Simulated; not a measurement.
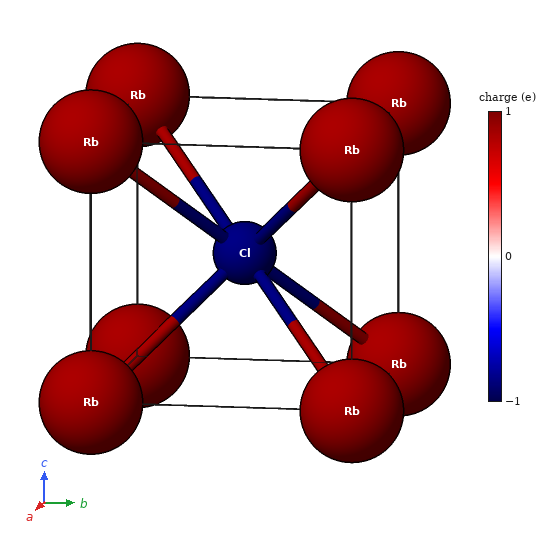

A ball-and-stick rendering, viewed slightly off an axis. The frame is the simulation cell; atoms at its boundary are shown with their periodic copies. The atoms of this RbCl cell are coloured by their Bader charge.

Method used: DFT PBE, scalar-relativistic, plane waves, PAW. It ran with wavefunction cutoff 420 eV, the zone sampled with 10×10×10 points, Gaussian smearing of 0.05 eV, no spin polarisation.

> What charges do the elements carry?

Most positive: Rb; most negative: Cl. Charges: about Rb +0.8 e; Cl -0.8 e.

The model was built from a structure type known for this compound. Earlier steps of the study may have refined or changed the cell and positions. It went into a calculation with the program.

Timing: the PBE single point behind this (2 atoms in its input) took 9.8 s on 2 threads of Arm Neoverse V1, with a peak memory of 0.34 GiB. The host was shared, so the time is rough. The program was a development build.
